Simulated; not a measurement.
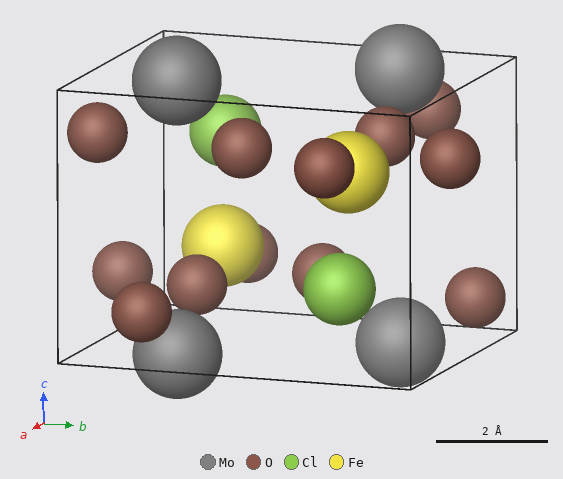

Spheres-only model, viewed slightly off an axis. Thin lines show the simulation cell, with boundary atoms drawn in all their periodic places.

```
CELL_PARAMETERS angstrom
6.62888 0.04687 0.03072
0.04687 6.68841 -0.06486
0.02338 -0.04937 5.02155
ATOMIC_POSITIONS crystal
Mo 0.73677 0.25941 0.00299
Mo 0.24432 0.74318 0.98480
O 0.25289 0.95836 0.17142
O 0.52565 0.25168 0.21012
O 0.24289 0.52207 0.21563
O 0.97575 0.23021 0.20560
O 0.73307 0.03309 0.79040
O 0.02926 0.76563 0.79419
O 0.75420 0.44851 0.77770
O 0.46653 0.76769 0.78807
Cl 0.24030 0.24777 0.70989
Cl 0.75981 0.72639 0.29007
Fe 0.26229 0.24596 0.29551
Fe 0.75946 0.75187 0.71979
```

Level of theory: DFT, PAW plane waves, PBE. Settings were 420 eV cutoff, a 3×3×4 k-point grid, Fermi-Dirac smearing of 0.1 eV, collinear spins.

### Give the magnetic order and the moments.

In the lowest state found: antiferromagnetic (within this cell). Site moments: 1 Fe +3.5 μB and 1 Fe −3.4 μB. The net spin moment of the whole cell is 0.0 μB.

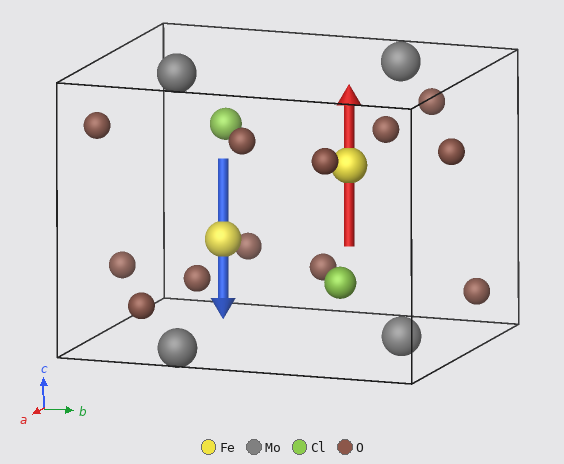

Arrows are the site magnetic moments above 0.25 μB (those induced on non-metal atoms are left out); longer means larger, and red and blue are up and down (without spin-orbit coupling the axis itself is arbitrary).

The geometry is that of a known structure type with the cell strained and the atoms shaken on purpose, without relaxation. It went into a calculation with the program.

At this level of theory the cell isn't at rest (compressed, at 6 GPa and force components up to 4.8 eV/Å), so its distances can differ from those at equilibrium, the more so the softer the solid, and its magnetic state may change on relaxation.

Timing: the run behind this (14 atoms in its input) needed 1.9 min of wall time on 2 threads (processor not recorded). The program was a development build.
